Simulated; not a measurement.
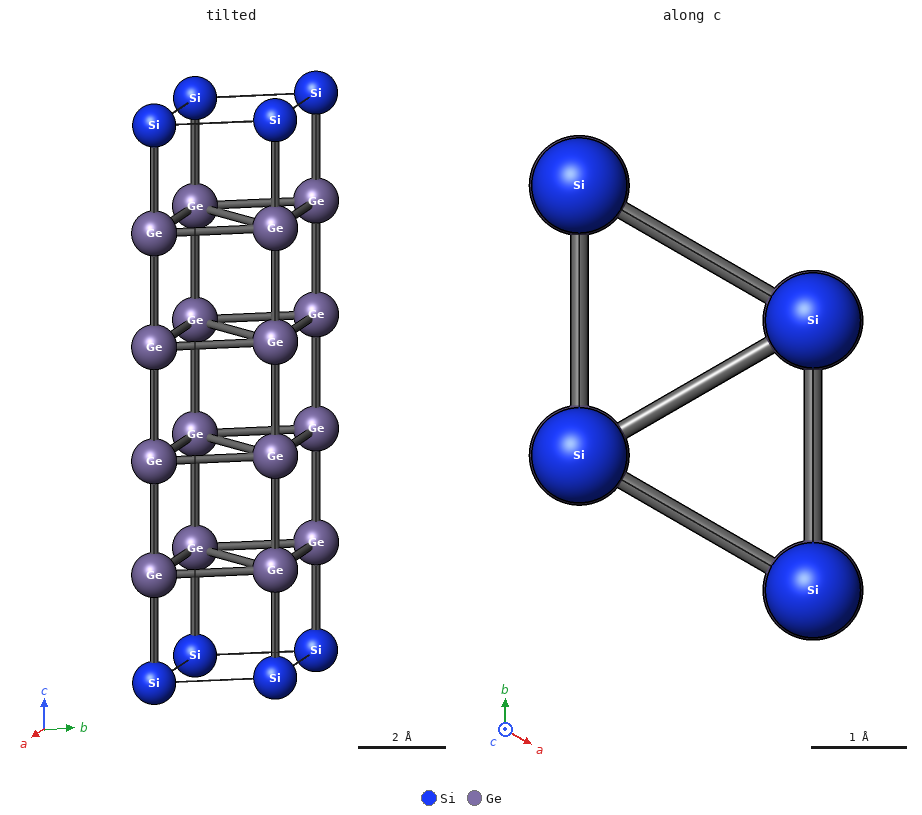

Drawn in the ball-and-stick manner and seen slightly off an axis and along the c axis. One conventional unit cell is outlined, and atoms on its boundary appear in each equivalent place. Cell: a = 2.84 Å, b = 2.84 Å, c = 13.24 Å, α = 90.00°, β = 90.00°, γ = 120.00°.

Starting structure: a structure type filled with these elements by a generator (whether the compound takes this form wasn't checked). Earlier steps of the study may have refined or changed the cell and positions. It went into a calculation with the program.

Characterise what is shown.

Answer. The structure is one of SiGe₄. It belongs to space group P6/mmm (No. 191) and has a primitive hexagonal lattice. It has 5 atoms to the cell (1 Si, 4 Ge). Si is coordinated by two Ge in a linear arrangement at about 2.6 Å. Ge takes two kinds of site: 2e with seven Ge and one Si (about 2.7 to 2.8 Å to Ge, 2.6 Å to Si); 2e with eight Ge at about 2.7 to 2.8 Å. The bonds build a three-dimensional framework.

Theory: DFT PBE, scalar-relativistic, plane waves, PAW. Numerical settings: a basis cut at 420 eV, an 18×18×4 sampling of the Brillouin zone, Gaussian smearing of 0.1 eV, no spin polarisation.

Is the electronic structure metallic or gapped?

Answer. No gap: in this calculation bands cross the Fermi level.

State the Bader charges by element.

Answer. Si +0.01 e; Ge 0.00 e.

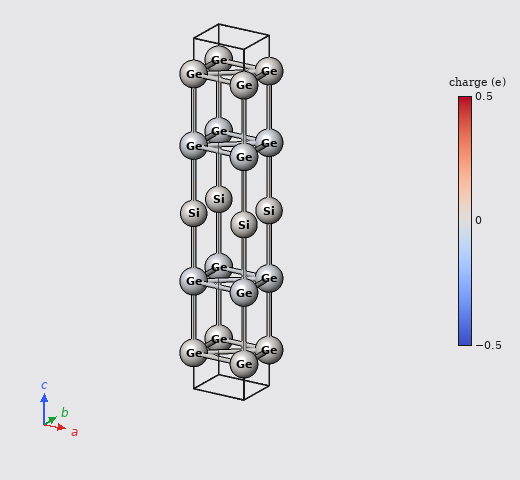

The atoms coloured by those charges. The run's cell of 5 atoms is drawn, so axes and origin can differ from the first picture.

Does this geometry sit at a stationary point of the energy?

Answer. Yes. All forces vanish to within 0.01 eV/Å. The pressure is 0.0 GPa, close to zero.

Timing: the PBE single point behind this (5 atoms in its input) took 81 s of wall time on one thread of Intel Xeon at 2.7 GHz, with a peak memory of 0.67 GiB. The command was `dft run input.yaml --threads 1 --pin off --max-ram 2560MiB --backend cpu --events-out ev --progress --plain --runs-dir out`. The host was shared, and the program was a development build.
